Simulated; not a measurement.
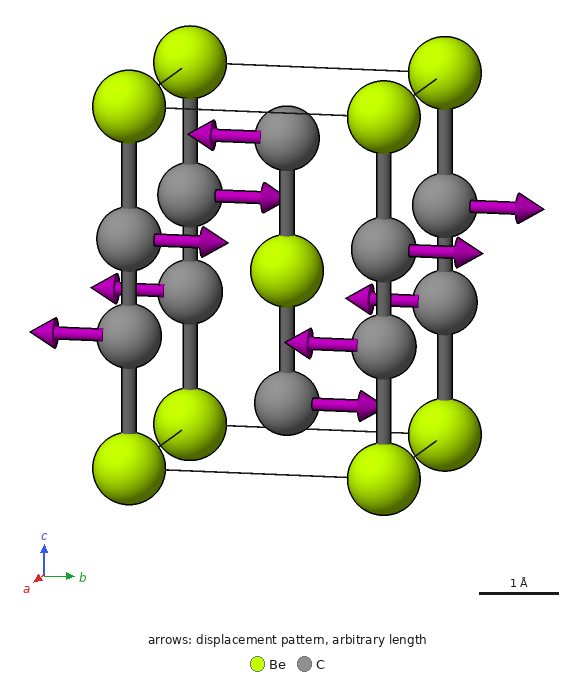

Lattice vibrations of solid BeC$_{2}$ (a generated structure) relaxed at 14 GPa, space group I4/mmm (No. 139), at the zone centre. The optical levels lie at 459i (×2), 451 (×2), 1072, 1948 cm⁻¹. One mode is drawn. The purple arrows are the displacements of the atoms (eigenvector over the root of the mass), of arbitrary overall length and sign. A ball-and-stick model of the conventional cell (2 times the calculation's cell), seen slightly off an axis. Lengths and directions refer to the drawn axes.

Level of theory: DFT PBE, scalar-relativistic, plane waves, PAW. Settings: plane-wave cutoff 420 eV; k-point mesh 8 × 8 × 8; occupations fixed; target pressure 14 GPa; no spin polarisation.

Frequencies are those without the non-analytic (LO–TO) term.

Which of these frequencies is the drawn mode's?

The level at 451 cm⁻¹. This is the E_g mode (doubly degenerate; one member of the set is drawn), optical level 2 of 4, counted from below (1 lower level is imaginary, so the structure is unstable), Raman-active by symmetry. The Be atoms stay at rest; atoms of one kind move against one another, with no net shift of their sublattice; the Be–C, C–C bond lengths don't change to first order, so for these it is a bending, tilting or sliding motion.

Time and hardware: the PBE phonon run behind this took 28 s on one thread (processor not recorded). The program was a development build.
